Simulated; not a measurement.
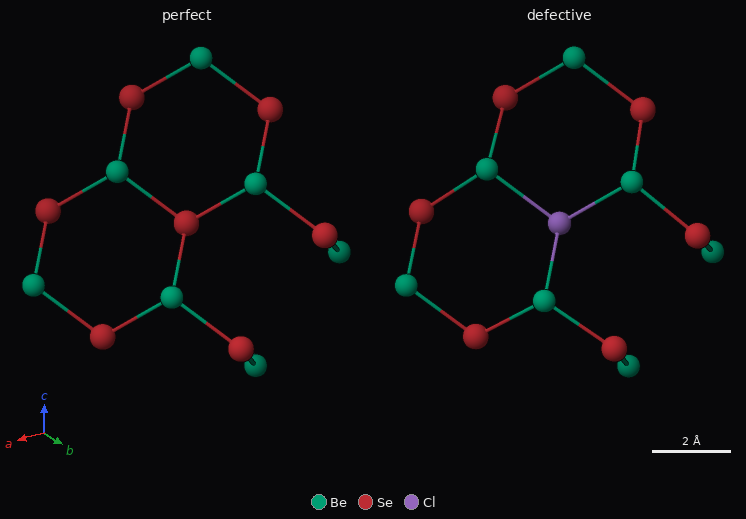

Left: perfect BeSe. Right: the same region with one point defect, after relaxing the atoms in a supercell of 64 sites. Style: ball-and-stick. Shown: the atoms within 4.6 Å of one point, in a slice 3.4 Å thick across the line of sight, from a free direction.

All numbers below come from DFT, PBEsol, PAW, plane waves. Set-up: plane-wave cutoff 420 eV; k-point mesh 1 × 1 × 1; mesh shifted by (0.25, 0.25, 0.25); no spin polarisation. Fermi-Dirac smearing of 0.01 eV. A uniform background neutralises the charged cell. The axes drawn are those of the host's conventional cell.

Question: Which defect is it?

Answer: A selenium atom is replaced by chlorine.

The charge state of the cell is +1.

Question: What does the relaxation do around it?

Answer: In the host the Se atom has 4 Be at 2.22 Å; the Cl atom ends with 4 Be at 2.32 to 2.33 Å. Of the host's atoms, a beryllium atom moves furthest from its site, by 0.11 Å.

Limits of the set-up: the cell is charged, on a uniform background, and energies carry no finite-size correction.

Run time: the PBEsol relaxation behind this (64 atoms in its input) took 3.4 s (wall time) on one NVIDIA GB200 GPU, with 8 threads of Arm Neoverse V2. The machine was shared, and the program was a development build.
